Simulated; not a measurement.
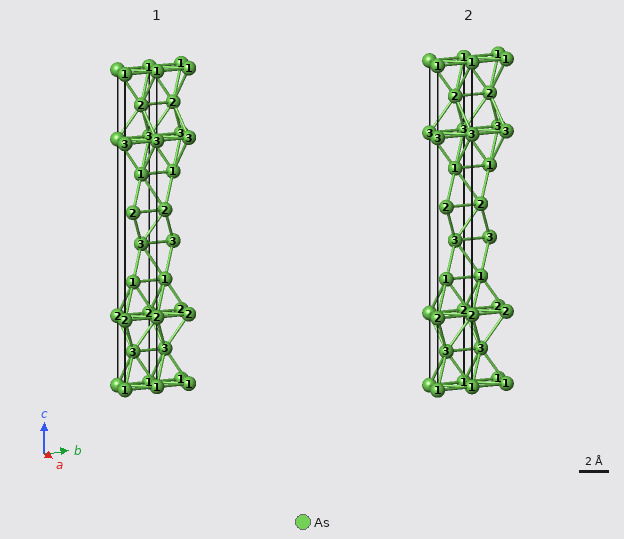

Two geometries of solid As (built on the samarium (9R)_166 type) (coarse preliminary run), drawn at one scale. One is the start of a relaxation, the other its converged end. A ball-and-stick model of the conventional cell (3 times the calculation's cell), repeated 1 × 2 × 1 with one cell outlined, seen slightly off an axis. Lengths and directions refer to the drawn axes.

Level of theory: DFT PBE, scalar-relativistic, plane waves, PAW. (plane-wave cutoff 420 eV; k-point mesh 6 × 6 × 6; occupations gaussian; smearing width 0.1 eV; no spin polarisation; cell and atoms relaxed; force threshold 0.04 eV/Å; at most 70 steps)

### Which one is relaxed?

Structure 1 is the relaxed one. Case: samarium (9R) type (R-3m, No. 166). After 4 accepted moves (6 points after the start) the energy has fallen by 161 meV per atom. Largest force component: 0.17 eV/Å at the start, 0.0058 eV/Å at the end. The pressure goes from −10.10 to −0.05 GPa. The line search rejected the trial step at point 2 of the run, counted from 0. The SCF was repeated once at an unchanged geometry on a basis and grid sized afresh for the cell, which shifted the energy by 0.4 meV per atom at most. The largest moves relative to the cell, 0.049 Å, are those of As2 and As3. As2 goes along −c. Cell: a = b 3.205 → 2.968 Å (−7.4 %), c 23.234 → 22.584 Å (−2.8 %). Volume −16.6 %. Among the contacts that change: As1–As1 3.205 → 2.968 Å, As2–As3 3.176 → 2.958 Å, As1–As2 3.176 → 3.079 Å. The space group stays R-3m (No. 166).

The PBE cell relaxation behind this (3 atoms in its input) took 22 s on one thread (processor not recorded). The program was a development build.
